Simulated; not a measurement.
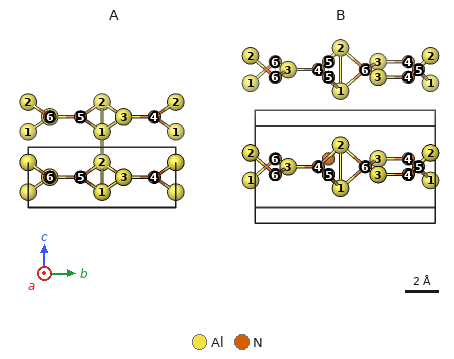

Two geometries of crystalline AlN (a generated structure, set up in C2) (coarse preliminary run), drawn at one scale. One is the start of a relaxation, the other its converged end. A ball-and-stick model of the conventional cell (2 times the calculation's cell), repeated 1 × 1 × 2 with one cell outlined, seen along the a axis. Lengths and directions refer to the drawn axes.

All numbers below come from DFT PBE, scalar-relativistic, plane waves, PAW. Set-up: plane-wave cutoff 420 eV; k-point mesh 6 × 6 × 6; occupations gaussian; smearing width 0.1 eV; no spin polarisation; cell and atoms relaxed; force threshold 0.04 eV/Å; at most 70 steps.

### Which geometry has the lower energy?

Structure B is the relaxed one. The energy falls by 2248 meV per atom in 24 accepted moves (30 points after the start). The largest force component goes from 19 to 0.0053 eV/Å. Pressure: 77.53 GPa at the start and 0.04 GPa at the end. The line search rejected the trial steps at points 10, 23 of the run, counted from 0. At 4 points the geometry stayed and the basis and grid were re-selected for the new cell (energy shift of 102 meV per atom at most each time). The largest moves relative to the cell, 1.01 Å, are those of Al1 and Al2. Al1 goes roughly along −a. Largest moves by element: Al 1.01 Å, N 0.58 Å. The drawn cell changes as follows: a 3.839 → 3.531 Å (−8.0 %), b 8.961 → 10.929 Å (+22.0 %), c 4.139 → 6.451 Å (+55.8 %), β 117.6° → 129.5°; the volume changes by +52.3 %. Some distances before and after: Al1–Al2 1.866 → 4.023 Å, Al1–Al2 (another image) 4.269 → 2.561 Å, N5–N6 1.866 → 3.227 Å, Al1–Al3 1.855 → 2.894 Å. Near contacts open: Al1–Al2 (1.87 → 4.02 Å), Al1–Al3 (1.85 → 2.89 Å), Al2–Al3 (1.85 → 2.89 Å). Bond angles that change, for instance: N6–Al3–N6 180.0° → 132.5°, Al3–N6–Al3 180.0° → 132.5°, Al1–N5–Al2 90.4° → 135.4°. The space group stays C2 (No. 5).

Timing: the PBE cell relaxation behind this (6 atoms in its input) took 5.9 min (wall time) on one thread of Arm Neoverse V1, with a peak memory of 0.43 GiB. Launch command: `dft run input.yaml --threads 1 --pin off --max-ram 2560MiB --backend cpu --events-out ev --progress --plain --runs-dir out`. The host was shared with other jobs. The program was a development build.
